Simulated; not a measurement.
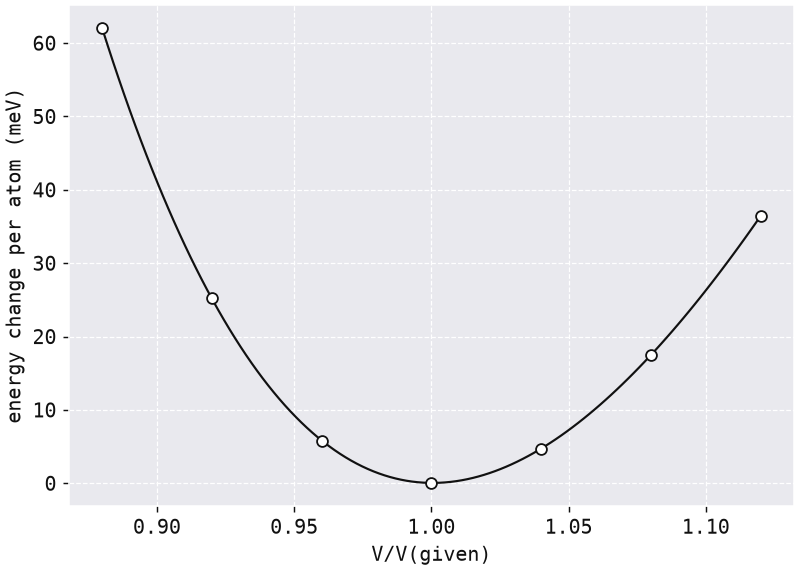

The figure shows the energy change per atom against V/V(given).

How it was computed, with an electronic-structure code: plane-wave DFT, scalar-relativistic PAW made under PBE with cores redone for the functional, no dispersion; the given relaxed cell is scaled uniformly, energy at zero smearing counts from the unscaled cell, pressure at the given Fermi-Dirac smearing is positive in compression. Level: revPBE, no spin polarisation.

### For which of these solids was it computed?
A. K, P6_3/mmc (No. 194), 80.1 Å³/atom
B. Zr, Fm-3m (No. 225), 23.6 Å³/atom
C. Zn, P6_3/mmc (No. 194), 15.7 Å³/atom

C, Zn: energy change per atom from 0.00 meV to 62.05 meV, V0 15.67 Å³/atom, B0 66.4 GPa. The others give: Zr, energy change per atom from 0 meV to 108 meV, V0 23.63 Å³/atom, B0 86.5 GPa; K, energy change per atom from 0.00 meV to 12.88 meV, V0 79.79 Å³/atom, B0 3.1 GPa.

Time and hardware: 21 timed runs behind this (revPBE equation of state) took 0.71 to 2.3 s of wall time each (median 1.2 s), on 2 to 4 threads (processor not recorded). The program was a development build.
